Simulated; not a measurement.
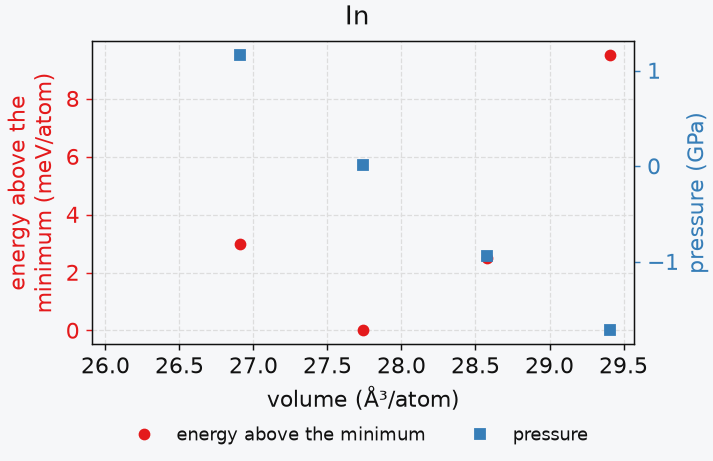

Plotted: energy above the minimum and pressure against volume for In, space group I4/mmm (No. 139).

Starting cell:
```
CELL_PARAMETERS angstrom
3.87263 0.00000 0.00000
0.00000 3.87263 0.00000
0.00000 0.00000 3.69968
ATOMIC_POSITIONS crystal
In 0.50000 0.00000 0.24992
In 0.00000 0.50000 0.75008
```

Calculation: third-order Birch-Murnaghan fit to density functional energies at scaled volumes of the given relaxed cell, shape and atoms relaxed at each volume (as far as symmetry leaves them free); energies count from the fitted minimum; plane waves with PAW datasets, Γ-centred k mesh. Level: PBE, no spin polarisation.

wave cutoff 420 eV; k mesh 14×14×16; occupations Gaussian; smearing width 0.1 eV.

The point at volume 26.078 Å³/atom is left out of the plot. What does the calculation give there?

```json
{"volume (Å³/atom)": "26.078", "energy above the minimum (meV/atom)": "12.5", "pressure (GPa)": "2.55"}
```

Wall-clock times with 2 atoms in the input, where recorded: PBE fixed-volume relaxation (4 runs), 41 to 52 s each; PBE cell relaxation, 1.8 min. They ran on one thread of Arm Neoverse V1. This isn't a like-for-like benchmark. The hosts were shared, and the program was a development build.
